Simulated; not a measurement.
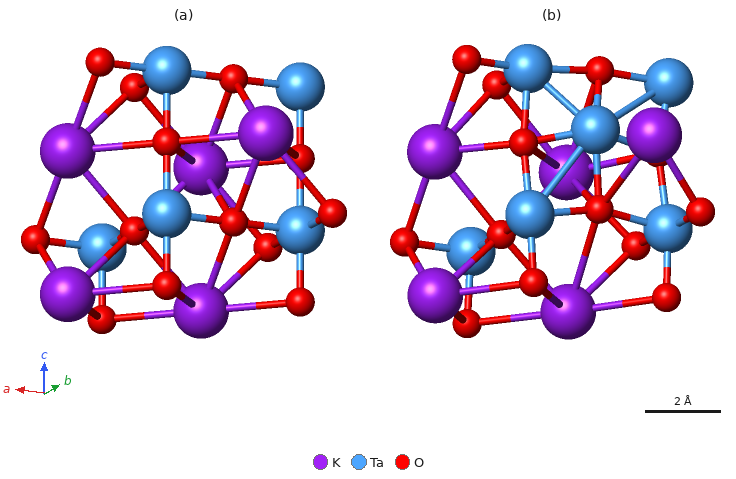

Left: perfect KTaO$_{3}$. Right: the same region with a pair of point defects, after relaxing the atoms in a supercell of 40 sites. A ball-and-stick model of the atoms within 4.6 Å of one point, in a slice 4.2 Å thick across the line of sight, seen from a free direction.

These are results of DFT, PBEsol, PAW, plane waves, not measurements. Settings: plane-wave cutoff 420 eV; k-point mesh 1 × 1 × 1; mesh shifted by (0.25, 0.25, 0.25); no spin polarisation. Fermi-Dirac smearing of 0.01 eV. A uniform background neutralises the charged cell. The axes drawn are those of the host's conventional cell.

**What kind of defect was made?**

An oxygen atom is replaced by tantalum and an extra oxygen atom is put between the host's atoms (an interstitial), the two sites 3.5 Å apart.

The charge state of the cell is +1.

**How does the lattice respond?**

In the host the O atom has 2 Ta at 1.99 Å; the Ta atom ends with 5 O at 1.99 to 2.18 Å. The O atom starts at a place that has, in the undisturbed host, about 2 K at 1.99 to 2.00 Å, 4 O at 1.99 Å around it and ends with 2 Ta at 1.96 to 2.01 Å. Of the host's atoms, an oxygen atom moves furthest from its site, by 2.72 Å. The Ta atom itself moves about 1.69 Å from where it was put, the exact value depending on how a shift of the host is counted. The O atom itself moves about 2.03 Å from where it was put, the exact value depending on how a shift of the host is counted.

Limits of the set-up: the periodic images lie only 8.0 Å apart, so the values are limited by the cell's size; the cell is charged, on a uniform background, and energies carry no finite-size correction.

The PBEsol relaxation behind this (41 atoms in its input) took 14 s on one NVIDIA GB200 GPU, with 8 threads of Arm Neoverse V2. The command was `dft run in.yaml --threads 8 --pin off --max-ram 118750MiB --runs-dir r --events-out ev --progress --plain --backend cuda --devices 0, --max-vram 170GiB`. The machine was shared with other jobs. The program was a development build.
